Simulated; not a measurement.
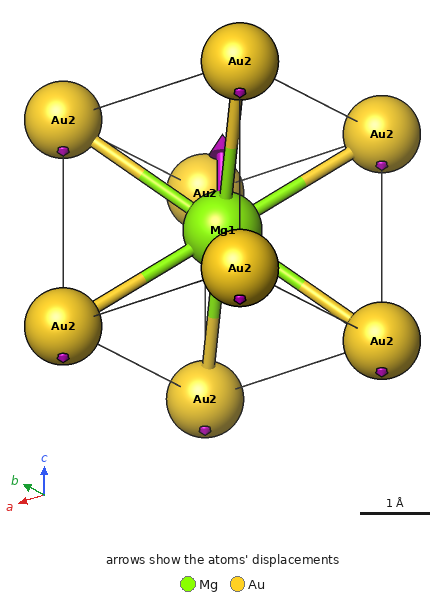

One vibrational mode of solid MgAu (a generated structure) at the zone centre. Displacements are drawn as purple arrows; their common scale and sign are arbitrary. Style: ball-and-stick. Shown: the cell of the calculation, from a free direction.

These are results of an electronic-structure code, DFT PBE, scalar-relativistic, plane waves, PAW, not measurements.

The input:
```yaml
crystal:
  lattice:
    - [3.3063046591, 0.0, 0.0]
    - [0.0, 3.3063046591, 0.0]
    - [0.0, 0.0, 3.3063046591]
  atoms:
    - { symbol: Mg, position: [0.5, 0.5, 0.5] }
    - { symbol: Au, position: [0.0, 0.0, 0.0] }
basis:
  ecutwfc: 420
kpoints:
  mp_grid: { grid: [16, 16, 16] }
hamiltonian:
  xc: pbe
scf:
  occupations: { method: fermi_dirac, width: 0.15 }
output:
  eigenvalues: true
phonons:
  method: dfpt
  eigenvectors: true
```

Command:
```bash
dft run input.yaml --threads 1 --pin off --max-ram 2048MiB --backend cpu --events-out ev --progress --plain --runs-dir out
```

The frequencies depend somewhat on the k-mesh and the smearing.

Describe the mode and give its frequency.

Answer. This is the T₁u mode (triply degenerate; one member of the set is drawn) at 189 cm⁻¹, the only optical level, infrared-active by symmetry. The Mg sublattice moves against the Au sublattice, along c; the kinetic energy is shared as Mg 89 %, Au 11 %. In this calculation the crystal has no gap, so free carriers would screen its infrared response.

The PBE phonon run behind this took 54 s (wall time) on one thread of Arm Neoverse V2, with a peak memory of 0.87 GiB. The host was shared, so the time is rough. The program was a development build.
